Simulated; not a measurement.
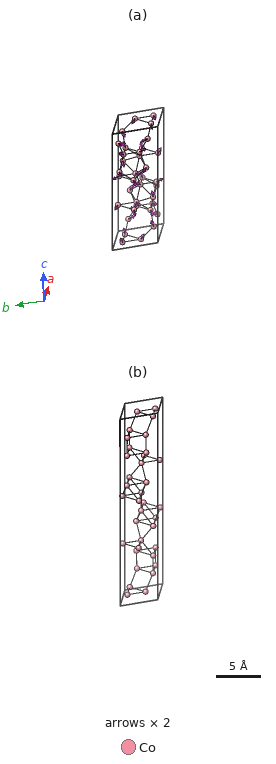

The structure of crystalline Co (built on the alpha-boron_166 type) (coarse preliminary run) before (top) and after (bottom) a relaxation, at one scale. The purple arrows give the displacements (the part carried along by the change of the cell is left out), magnified 2 times.

A ball-and-stick model of the conventional cell (3 times the calculation's cell), seen from a free direction. Lengths and directions refer to the drawn axes.

Case: alpha-boron type (R-3m, No. 166).

Level of theory: DFT PBEsol, scalar-relativistic, plane waves, PAW. Set-up: plane-wave cutoff 420 eV; k-point mesh 6 × 6 × 6; occupations gaussian; smearing width 0.1 eV; collinear spin; cell and atoms relaxed; force threshold 0.04 eV/Å; at most 70 steps.

Q: What changed between the two?

A: After 32 accepted moves (39 points after the start) the energy has fallen by 806 meV per atom. Largest force component: 5.7 eV/Å at the start, 0.0038 eV/Å at the end. Pressure: 54.37 GPa at the start and −0.02 GPa at the end. The line search rejected the trial steps at points 15, 19 of the run, counted from 0. At 5 points the geometry stayed and the basis and grid were re-selected for the new cell (energy shift of 26.5 meV per atom at most each time). The largest moves relative to the cell, 0.49 Å, are those of Co atoms. The drawn cell changes as follows: a = b 5.724 → 4.759 Å (−16.8 %), c 14.642 → 23.526 Å (+60.7 %); the volume changes by +11.1 %. Some distances before and after: Co–Co 2.095 → 3.741 Å, Co–Co 3.683 → 2.324 Å, Co–Co 3.380 → 2.469 Å, Co–Co 2.041 → 2.435 Å. New near contacts form: Co–Co (3.38 → 2.47 Å), Co–Co (3.68 → 2.32 Å). Near contacts open: Co–Co (2.10 → 3.74 Å). Bond angles that change, for instance: Co–Co–Co 108.9° → 63.0°, Co–Co–Co 60.1° → 105.6°, Co–Co–Co 107.0° → 63.8°. The space group stays R-3m (No. 166). The run took of the order of 50 core-minutes on a shared host.
